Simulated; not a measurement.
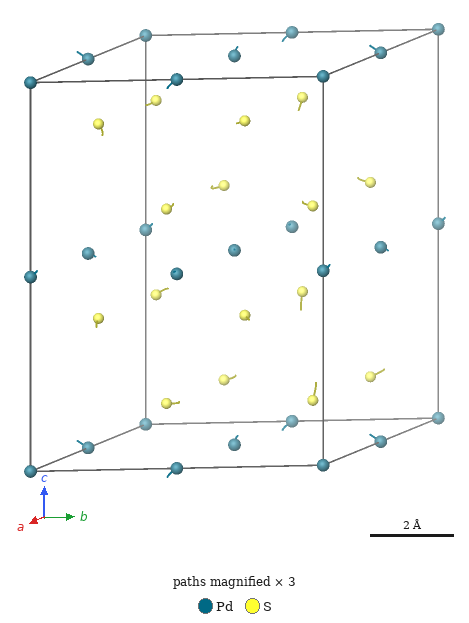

A Born-Oppenheimer molecular dynamics run of a 24-atom cell of PdS$_{2}$ (built on the 1T (CdI2) bulk type), 30 fs long. Lines trace each atom's path, in the colour of its element; spheres stand at the starting positions. The excursions are magnified 3 times. Seen slightly off an axis in the simulation cell.

All numbers below come from DFT, PBE, plane waves, PAW. Set-up: plane-wave cutoff 420 eV; k-point mesh 3 × 3 × 2; Fermi-Dirac smearing 0.052 eV; Nosé-Hoover thermostat (NVT); set temperature 600 K; time step 1.5 fs.

Input
```yaml
crystal:
  lattice:
    - [7.1195409005, -1.0e-10, 0.0]
    - [-3.5597704502, 6.1657032831, 0.0]
    - [0.0, 0.0, 9.5331404926]
  atoms:
    - { symbol: Pd, position: [0.0, 0.0, 0.0] }
    - { symbol: S, position: [0.1666666667, 0.3333333333, 0.1291268107] }
    - { symbol: S, position: [0.3333333333, 0.1666666667, 0.3708731893] }
    - { symbol: Pd, position: [0.0, 0.0, 0.5] }
    - { symbol: S, position: [0.1666666667, 0.3333333333, 0.6291268107] }
    - { symbol: S, position: [0.3333333333, 0.1666666667, 0.8708731893] }
    - { symbol: Pd, position: [0.0, 0.5, 0.0] }
    - { symbol: S, position: [0.1666666667, 0.8333333333, 0.1291268107] }
    - { symbol: S, position: [0.3333333333, 0.6666666667, 0.3708731893] }
    - { symbol: Pd, position: [0.0, 0.5, 0.5] }
    - { symbol: S, position: [0.1666666667, 0.8333333333, 0.6291268107] }
    - { symbol: S, position: [0.3333333333, 0.6666666667, 0.8708731893] }
    - { symbol: Pd, position: [0.5, 0.0, 0.0] }
    - { symbol: S, position: [0.6666666667, 0.3333333333, 0.1291268107] }
    - { symbol: S, position: [0.8333333333, 0.1666666667, 0.3708731893] }
    - { symbol: Pd, position: [0.5, 0.0, 0.5] }
    - { symbol: S, position: [0.6666666667, 0.3333333333, 0.6291268107] }
    - { symbol: S, position: [0.8333333333, 0.1666666667, 0.8708731893] }
    - { symbol: Pd, position: [0.5, 0.5, 0.0] }
    - { symbol: S, position: [0.6666666667, 0.8333333333, 0.1291268107] }
    - { symbol: S, position: [0.8333333333, 0.6666666667, 0.3708731893] }
    - { symbol: Pd, position: [0.5, 0.5, 0.5] }
    - { symbol: S, position: [0.6666666667, 0.8333333333, 0.6291268107] }
    - { symbol: S, position: [0.8333333333, 0.6666666667, 0.8708731893] }
kpoints:
  mp_grid: { grid: [3, 3, 2] }
hamiltonian:
  xc: pbe
scf:
  occupations: { method: fermi_dirac, width: 0.052 }
md:
  ensemble: nvt_nose_hoover
  temperature: 600
  timestep: 1.5
  n_steps: 20
  initial_velocities: maxwell_boltzmann
  seed: 8154
```

Launched with:
```bash
dft run input.yaml --threads 4 --pin off --max-ram 3686MiB --backend cpu --events-out ev --progress --plain --runs-dir out
```

> How do the atoms move?

Root-mean-square distances from the starting positions over the second half, with the common drift of all atoms taken out: S 0.11 Å, Pd 0.08 Å. The run lasts only 30 fs, too short to tell vibration from diffusion.

The PBE dynamics run behind this (24 atoms in its input) took 6.9 min on 4 threads of AMD EPYC (Zen 3), with a peak memory of 1.8 GiB. The host was shared, and the program was a development build.
